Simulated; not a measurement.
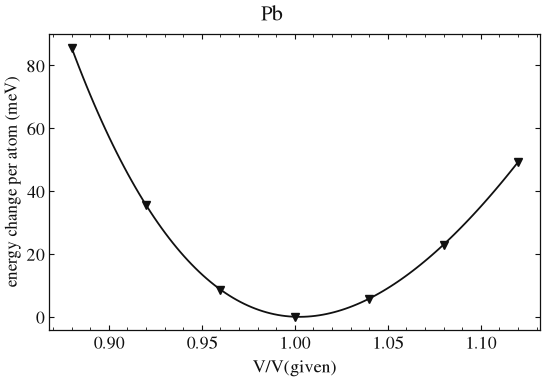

Plotted: energy change per atom against V/V(given) for Pb, space group P6_3/mmc (No. 194).

Starting cell:
```cif
data_structure
_symmetry_space_group_name_H-M 'P 1'
_symmetry_Int_Tables_number 1
_cell_length_a 3.4914
_cell_length_b 3.4914
_cell_length_c 11.3330
_cell_angle_alpha 90.000
_cell_angle_beta 90.000
_cell_angle_gamma 120.000
_cell_volume 119.64
loop_
_atom_site_label
_atom_site_type_symbol
_atom_site_fract_x
_atom_site_fract_y
_atom_site_fract_z
_atom_site_occupancy
Pb1 Pb 0.00000 0.00000 0.00000 1
Pb2 Pb 0.00000 0.00000 0.50000 1
Pb3 Pb 0.33333 0.66667 0.25000 1
Pb4 Pb 0.66667 0.33333 0.75000 1
```

Computed with an electronic-structure code: plane-wave DFT, scalar-relativistic PAW made under PBE with cores redone for the functional, no dispersion; the given relaxed cell is scaled uniformly, energy at zero smearing counts from the unscaled cell, pressure at the given Fermi-Dirac smearing is positive in compression. Level: PBEsol, no spin polarisation.

wave cutoff 420 eV; smearing width 0.1 eV; k mesh 12×12×4.

V(given) is 29.91 Å³/atom.

From this curve and the settings, what does the calculation give for the pressure at the same points?

The pressure falls from 8.53 GPa at V/V(given) 0.88 to −3.99 GPa at 1.12, and changes sign near 1.00.

```csv
V/V(given),pressure (GPa)
0.88,8.53
0.92,5.07
0.96,2.33
1.00,0.16
1.04,-1.56
1.08,-2.92
1.12,-3.99
```

Cost: 7 timed runs behind this (PBEsol equation of state; inputs of 4 atoms) took 3.1 to 5.4 s of wall time each (median 3.7 s), on 2 threads (processor not recorded). The program was a development build.
